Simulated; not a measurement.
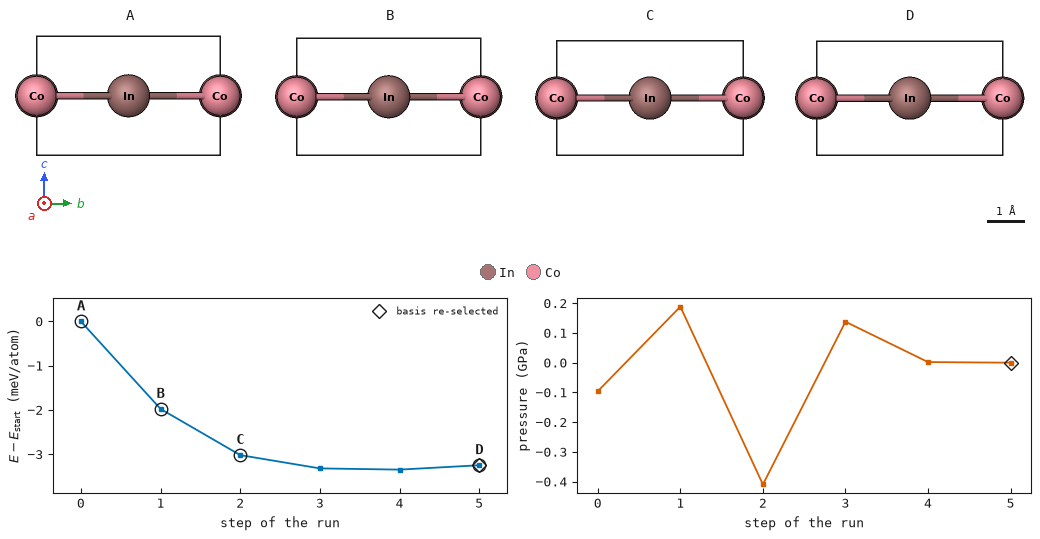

Frames of a relaxation of solid In₃Co (a generated structure, set up in P6/mmm), marked on the history of the run. Style: ball-and-stick. Shown: the cell of the calculation, along the a axis.

Computed with DFT PBE, scalar-relativistic, plane waves, PAW. Settings: plane-wave cutoff 420 eV; k-point mesh 12 × 12 × 14; occupations gaussian; smearing width 0.1 eV; collinear spin; cell and atoms relaxed; force threshold 0.01 eV/Å; at most 80 steps.

> What happens along the run?

No atom moves by more than 0.005 Å relative to the cell. Cell: a = b 5.797 → 5.874 Å (+1.3 %), c 3.250 → 3.118 Å (−4.0 %). Volume −1.5 %. Some distances before and after: In–In 3.250 → 3.118 Å, Co–Co 3.250 → 3.118 Å, Co–In 2.898 → 2.937 Å, In–In 2.898 → 2.937 Å. The space group stays P6/mmm (No. 191). Over 4 accepted moves (5 points after the start) the energy falls by 3.2 meV per atom. All forces vanish by symmetry, so only the cell relaxes. The pressure goes from −0.10 to 0.00 GPa. At 1 point the geometry stayed and the basis and grid were re-selected for the new cell (energy shift of 0.1 meV per atom at most each time). Cost: 70 s on 4 threads of Intel(R) Xeon(R) 6975P-C (Granite Rapids) (shared host), peak memory 1.1 GiB. From step 0 to 1: volume −1.1 %, energy −2.0 meV per atom. From step 1 to 2: volume +0.5 %, energy −1.0 meV per atom. From step 2 to 5: volume −0.8 %, energy −0.2 meV per atom.

| step | E − E(0), meV/atom | pressure, GPa | volume, Å³/atom | note |
| --- | --- | --- | --- | --- |
| 0 | 0.00 | -0.10 | 23.643 |  |
| 1 | -1.98 | 0.19 | 23.372 |  |
| 2 | -3.02 | -0.41 | 23.493 |  |
| 3 | -3.32 | 0.14 | 23.210 |  |
| 4 | -3.35 | 0.00 | 23.294 |  |
| 5 | -3.25 | 0.00 | 23.294 | same geometry, new basis |
